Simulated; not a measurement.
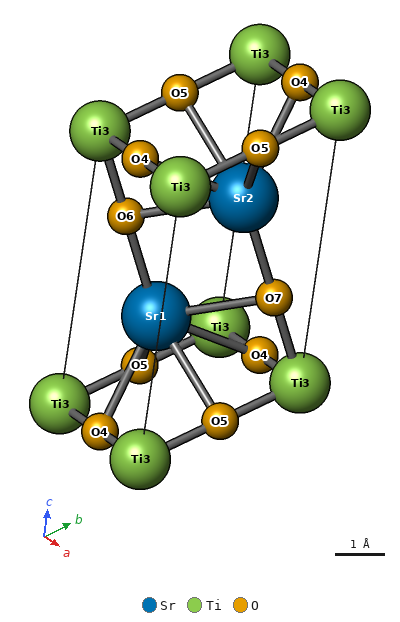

The structure (ball-and-stick view of the cell of the calculation, seen slightly off an axis; atoms are numbered from 1 in the order of the input).

# Two runs on Sr$_{2}$TiO$_{4}$

System: Sr$_{2}$TiO$_{4}$ (I4/mmm, 7 atoms in the cell).
Method of run 1: DFT, r2SCAN, plane waves, PAW, Ueff = 4.33 eV on Ti d, no spin polarisation.

The structure is a generated one, with these elements put on the sites of a known structure type; it need not be a known phase. Text and figures count atoms from 1; the logs count them from 0 in places.

**The input, run 1**
```yaml
crystal:
  lattice:
    - [0.0, 3.824848, 0.0]
    - [3.824848, 0.0, 0.0]
    - [1.912424, 1.912424, -6.294014]
  atoms:
    - { symbol: Sr, position: [0.3526, 0.3526, 0.2948] }
    - { symbol: Sr, position: [0.6474, 0.6474, 0.7052] }
    - { symbol: Ti, position: [0.0, 0.0, 0.0] }
    - { symbol: O, position: [0.5, 0.0, 0.0] }
    - { symbol: O, position: [0.0, 0.5, 0.0] }
    - { symbol: O, position: [0.1625, 0.1625, 0.675] }
    - { symbol: O, position: [0.8375, 0.8375, 0.325] }
  symmetry: { tolerance: 0.0003 }
kpoints:
  mp_grid: { grid: [5, 5, 5], shift: [0, 0, 0] }
magnetization:
  spin_polarized: false
scf:
  occupations: { method: fermi_dirac }
  mixing: { algorithm: broyden, beta: 0.9 }
  algorithm: direct_min
  convergence: { dr2_threshold: 1.0e-06 }
hamiltonian:
  pseudopotentials: { kind: paw }
  xc: r2scan
  hubbard:
    projectors: all-electron-ortho-atomic
    sites: [{ species: Ti, l: d, u_eff: 4.33 }]
basis:
  ecutwfc: 500
output:
  forces: true
  stress: true
  eigenvalues: true
```

Launched with:
```bash
dft run input.yaml --threads 1 --pin off --max-ram 2560MiB --backend cpu --events-out ev --progress --plain --runs-dir out
```

Hardware: 1 thread of Intel Xeon (Sapphire Rapids), 128 GiB of memory available, shared host.

**Output, shortened to warnings, some set-up lines, iterations and results (run 1)**
```
Warning: scf.convergence.dr2_threshold = 1e-6 eV is looser than this run's default, which is 1e-7 eV or tighter. The error in the forces grows as the threshold's square root, so leave the key out unless less accurate forces are enough
Warning: output.stress: scf.convergence.dr2_threshold = 1e-6 eV is looser than the 7e-10 eV advised for a printed stress (1e-10 eV for each atom of the cell: 7). What an SCF threshold leaves in a stress goes as its square root, and in the free energy as the threshold itself, and one threshold admits the most on a small cell: of the crystals measured, under no hybrid functional and no lock of the …
Basis set: ecut = 500 eV, 2307 PW (Γ), exchange–correlation on 120×120×200 points (64 copies of the dense FFT grid, shifted against one another)
Symmetry: 16 space group operations
k-points: 18 of 125
Initial density: superposition of atomic densities (chi_scale 0.1, normalization cell, long waves of neutral atoms under a Hubbard term (reshape's long-wave potential 0.14 eV rms, cloud 2.61 Å wide))
[...]
SCF iter   1: F=—  HF=-11898.626205 eV  |F-HF|=—  |Δ(HF+E_count)|=         —  Δρ=6.67e-2  dr2=5.71e0  dr2_τ=5.07e-1  ethr=9.92e-3  ⟨swp⟩=5.8  Hψ=3408  notcnv=0
SCF iter   2: F=—  HF=-11898.617000 eV  |F-HF|=—  |Δ(HF+E_count)|=   9.20e-3  Δρ=4.36e-2  dr2=1.98e0  dr2_τ=1.91e-1  ethr=9.92e-3  ⟨swp⟩=6.0  Hψ=2128  notcnv=0
SCF iter   3: F=—  HF=-11898.239291 eV  |F-HF|=—  |Δ(HF+E_count)|=   3.78e-1  Δρ=1.20e-2  dr2=1.29e-1  dr2_τ=1.39e-2  ethr=2.15e-4  ⟨swp⟩=3.9  Hψ=2858  notcnv=0  defer=2
SCF iter   4: F=—  HF=-11898.206764 eV  |F-HF|=—  |Δ(HF+E_count)|=   3.25e-2  Δρ=2.19e-3  dr2=6.31e-3  dr2_τ=2.55e-4  ethr=2.15e-4  ⟨swp⟩=4.1  Hψ=1363  notcnv=0  defer=8
SCF iter   5: F=—  HF=-11898.205273 eV  |F-HF|=—  |Δ(HF+E_count)|=   1.49e-3  Δρ=1.58e-4  dr2=1.73e-5  dr2_τ=2.28e-6  ethr=1.13e-5  ⟨swp⟩=3.0  Hψ=1252  notcnv=0
SCF iter   6: F=—  HF=-11898.205294 eV  |F-HF|=—  |Δ(HF+E_count)|=   2.06e-5  Δρ=3.19e-5  dr2=9.40e-7  dr2_τ=9.98e-8  ethr=3.10e-8  ⟨swp⟩=5.0  Hψ=1943  notcnv=0
SCF iter   7: F=-11898.205293 eV  HF=-11898.205293 eV  |F-HF|=9.82e-8  |Δ(HF+E_count)|=   2.47e-7  Δρ=1.18e-5  dr2=1.20e-7  dr2_τ=1.04e-8  ethr=1.68e-9  ⟨swp⟩=3.1  Hψ=1491  …
SCF 1 converged in 7 iterations: F = -11898.205293 eV  dr2 = 1.20e-7
  Residual-converged pass: ⟨swp⟩=3.8  Hψ=1665  notcnv=0  max |occ|·‖R‖ = 2.1e-5 eV (tolerance 2.1e-5 eV)  dr2=1.25e-7  dr2_τ=1.12e-8  dr2_onsite=6.42e-9  max |Δocc| = 5.3e-12
SCF converged after 7 iterations
Stability not checked: this state was not tested for a lower state beside it, because a direct minimisation reached the state, and no test of it is asked (direct_minimisation; see scf.lower_state_search)
Free energy (F): -11898.205293 eV
Harris-Foulkes:  -11898.205293 eV  (|F-HF|=9.82e-8)
Internal energy: -11898.205293 eV  (E = F + TS)
E sigma→0 (E₀):  -11898.205293 eV
Entropy (-TS):   -0.000000 eV (-0.000 meV/atom)
Fermi energy:    10.648962 eV
--- Per-component energies (eV) ---
  E_band       = -312.088824
  E_kinetic    = 1480.482574
  E_local      = -3611.176112  (includes V_loc(G=0)·N_el)
  E_nonlocal   = 592.390904
  E_hartree    = 1248.225912
  E_xc         = -722.485218
  E_vxc        = -923.135657  (∫ρ·V_xc dr)
  E_hubbard    = 3.537633  (on-site DFT+U / exact-exchange correction)
  E_vhub       = 2.448961  (the Hubbard potential's part of the band-sum identity)
  E_paw        = -7124.365209  (= ΣΔE_a)
  E_vpaw       = -405.033011  (= ΣTr[D̂ρ^β])
  E_aug_tail   = 0.004337  (compensation charges beyond the density's cutoff)
  E_vtau       = 55.479460  (kinetic-family band-sum trace: ∫τ·v_τ [+ j·A + Jᵃ·Aᵃ] dr)
  E_ewald      = -3764.146821
  E_core_change = -0.673294  (= ΣΔE_core)
  E_smearing   = -0.000000  (= −TS)
  E_closure    = -0.000000  (closes the sum)
  Σ components = -11898.205293   (vs F -11898.205293, Δ=0.00e0)
--- Forces (eV/Å), atoms counted from 1 ---
  atom   1  Sr     0.00000000     0.00000000    -0.00549724
  atom   2  Sr     0.00000000     0.00000000     0.00549724
  atom   3  Ti     0.00000000    -0.00000000     0.00000000
  atom   4  O     -0.00000000     0.00000000     0.00000000
  atom   5  O      0.00000000     0.00000000     0.00000000
  atom   6  O      0.00000000     0.00000000    -0.78776735
  atom   7  O      0.00000000     0.00000000     0.78776735
  max |Σ_I F_I| component: 1.11e-16 eV/Å
--- Stress (GPa, compression-positive) ---
        6.664931       0.000000       0.000000
        0.000000       6.664931       0.000000
        0.000000       0.000000       2.150631
  P = ⅓ Tr σ = 5.1602 GPa (51.602 kbar)
Occupation matrices written to [file]
```

For run 2 the input was changed thus:
```diff
-  mixing: { algorithm: broyden, beta: 0.9 }
-  algorithm: direct_min
-  convergence: { dr2_threshold: 1.0e-06 }
```

How does run 2 compare with run 1?

Both reach the same energy, so the change doesn't alter the result. On the same kind of shared host run 2 took about 0.38 times as long.

**Output, shortened to warnings, some set-up lines, iterations and results (run 2)**
```
Basis set: ecut = 500 eV, 2307 PW (Γ), exchange–correlation on 120×120×200 points (64 copies of the dense FFT grid, shifted against one another)
Symmetry: 16 space group operations
k-points: 18 of 125
Initial density: superposition of atomic densities (chi_scale 0.1, normalization cell, long waves of neutral atoms under a Hubbard term (reshape's long-wave potential 0.14 eV rms, cloud 2.61 Å wide))
[...]
SCF iter   1: F=—  HF=-11898.649558 eV  |F-HF|=—  |Δ(HF+E_count)|=         —  Δρ=6.69e-2  dr2=5.76e0  dr2_τ=5.18e-1  ethr=3.10e-3  ⟨swp⟩=9.0  Hψ=3553  notcnv=0
SCF iter   2: F=—  HF=-11898.127206 eV  |F-HF|=—  |Δ(HF+E_count)|=   5.22e-1  Δρ=3.26e-2  dr2=9.23e-1  dr2_τ=9.63e-2  ethr=3.10e-3  ⟨swp⟩=4.3  Hψ=1511  notcnv=0  defer=27
SCF iter   3: F=—  HF=-11898.172951 eV  |F-HF|=—  |Δ(HF+E_count)|=   4.57e-2  Δρ=1.31e-2  dr2=1.34e-1  dr2_τ=1.64e-2  ethr=1.65e-3  ⟨swp⟩=3.9  Hψ=1289  notcnv=0  defer=19
SCF iter   4: F=—  HF=-11898.203176 eV  |F-HF|=—  |Δ(HF+E_count)|=   3.02e-2  Δρ=5.99e-3  dr2=2.43e-2  dr2_τ=4.43e-3  ethr=2.40e-4  ⟨swp⟩=2.7  Hψ=1243  notcnv=0  defer=9
SCF iter   5: F=—  HF=-11898.205036 eV  |F-HF|=—  |Δ(HF+E_count)|=   1.86e-3  Δρ=1.71e-3  dr2=2.46e-3  dr2_τ=2.35e-4  ethr=4.33e-5  ⟨swp⟩=2.0  Hψ=1117  notcnv=0  defer=9
SCF iter   6: F=—  HF=-11898.205295 eV  |F-HF|=—  |Δ(HF+E_count)|=   2.59e-4  Δρ=3.34e-4  dr2=1.57e-4  dr2_τ=1.30e-5  ethr=4.39e-6  ⟨swp⟩=2.7  Hψ=1155  notcnv=0  defer=9
SCF iter   7: F=—  HF=-11898.205300 eV  |F-HF|=—  |Δ(HF+E_count)|=   4.73e-6  Δρ=1.24e-4  dr2=1.32e-5  dr2_τ=1.41e-6  ethr=2.80e-7  ⟨swp⟩=2.2  Hψ=865  notcnv=0  defer=9
SCF iter   8: F=—  HF=-11898.205295 eV  |F-HF|=—  |Δ(HF+E_count)|=   4.94e-6  Δρ=1.12e-4  dr2=9.82e-6  dr2_τ=1.22e-6  ethr=2.35e-8  ⟨swp⟩=2.0  Hψ=988  notcnv=0  defer=9
SCF iter   9: F=—  HF=-11898.205293 eV  |F-HF|=—  |Δ(HF+E_count)|=   1.85e-6  Δρ=2.34e-5  dr2=4.61e-7  dr2_τ=1.49e-8  ethr=1.75e-8  ⟨swp⟩=2.0  Hψ=898  notcnv=0  defer=9
SCF iter  10: F=-11898.205293 eV  HF=-11898.205293 eV  |F-HF|=2.00e-9  |Δ(HF+E_count)|=   4.22e-8  Δρ=2.88e-6  dr2=5.15e-9  dr2_τ=2.67e-10  ethr=1.79e-10  ⟨swp⟩=10.4  Hψ=2986 …
SCF 1 converged in 10 iterations: F = -11898.205293 eV  dr2 = 5.15e-9
SCF converged after 10 iterations
Free energy (F): -11898.205293 eV
Harris-Foulkes:  -11898.205293 eV  (|F-HF|=2.00e-9)
Internal energy: -11898.205293 eV  (E = F + TS)
E sigma→0 (E₀):  -11898.205293 eV
Entropy (-TS):   -0.000000 eV (-0.000 meV/atom)
Fermi energy:    10.648999 eV
--- Per-component energies (eV) ---
  E_band       = -312.086335
  E_kinetic    = 1480.480683
  E_local      = -3611.173336  (includes V_loc(G=0)·N_el)
  E_nonlocal   = 592.389527
  E_hartree    = 1248.225335
  E_xc         = -722.485041
  E_vxc        = -923.135338  (∫ρ·V_xc dr)
  E_hubbard    = 3.537680  (on-site DFT+U / exact-exchange correction)
  E_vhub       = 2.449006  (the Hubbard potential's part of the band-sum identity)
  E_paw        = -7124.364363  (= ΣΔE_a)
  E_vpaw       = -405.032238  (= ΣTr[D̂ρ^β])
  E_aug_tail   = 0.004337  (compensation charges beyond the density's cutoff)
  E_vtau       = 55.479386  (kinetic-family band-sum trace: ∫τ·v_τ [+ j·A + Jᵃ·Aᵃ] dr)
  E_ewald      = -3764.146821
  E_core_change = -0.673294  (= ΣΔE_core)
  E_smearing   = -0.000000  (= −TS)
  E_closure    = 0.000000  (closes the sum)
  Σ components = -11898.205293   (vs F -11898.205293, Δ=0.00e0)
--- Forces (eV/Å), atoms counted from 1 ---
  atom   1  Sr     0.00000000     0.00000000    -0.00522341
  atom   2  Sr     0.00000000     0.00000000     0.00522341
  atom   3  Ti    -0.00000000     0.00000000     0.00000000
  atom   4  O      0.00000000     0.00000000     0.00000000
  atom   5  O     -0.00000000    -0.00000000     0.00000000
  atom   6  O      0.00000000     0.00000000    -0.78763139
  atom   7  O      0.00000000     0.00000000     0.78763139
  max |Σ_I F_I| component: 6.80e-30 eV/Å
--- Stress (GPa, compression-positive) ---
        6.665675       0.000000       0.000000
        0.000000       6.665675       0.000000
        0.000000       0.000000       2.150552
  P = ⅓ Tr σ = 5.1606 GPa (51.606 kbar)
Occupation matrices written to [file]
```

**The two runs side by side**

```tsv
quantity	run 1	run 2
outcome	converged	converged
free energy per atom (eV)	−1699.7436	−1699.7436
pressure (GPa)	5.16	5.16
largest force (eV/Å)	0.788	0.788
irreducible k-points	18	18
plane waves at Γ	2307	2307
SCF iterations	–	10
wall time (shared host)	27 s	10 s
```

For run 1: Warnings: the SCF threshold is loose for the printed forces; the SCF threshold is looser than advised for the printed stress.
